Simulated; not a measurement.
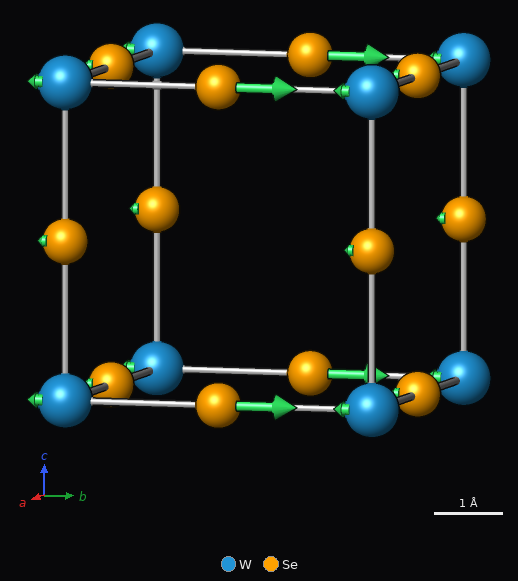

Phonons of solid WSe3 (a generated structure) relaxed at 8 GPa, at the zone centre. The optical levels lie at 32i (×3), 24 (×3), 310 (×3) cm⁻¹. One mode is drawn. The green arrows are the displacements of the atoms (eigenvector over the root of the mass), of arbitrary overall length and sign. A ball-and-stick model of the cell of the calculation, seen slightly off an axis.

Level of theory: DFT PBEsol, scalar-relativistic, plane waves, PAW. Set-up: plane-wave cutoff 420 eV; k-point mesh 10 × 10 × 10; occupations fermi dirac; smearing width 0.15 eV; target pressure 8 GPa; no spin polarisation.

The frequencies depend somewhat on the k-mesh and the smearing.

**Which of these frequencies is the drawn mode's?**

The level at 310 cm⁻¹. This is the T₁u mode (triply degenerate; one member of the set is drawn), the highest optical level (1 lower level is imaginary, so the structure is unstable), infrared-active by symmetry. All motion is along b; of the bonds it mainly stretches Se–W, some lengthening while others shorten; the kinetic energy is shared as Se 85 %, W 15 %. In this calculation the crystal has no gap, so free carriers would screen its infrared response.

The PBEsol phonon run behind this took 2.7 min of wall time on 2 threads of Arm Neoverse V1, with a peak memory of 2.6 GiB. Command: `dft run input.yaml --threads 2 --pin off --max-ram 6144MiB --backend cpu --events-out ev --progress --plain --runs-dir out`. The host was shared with other jobs. The program was a development build.
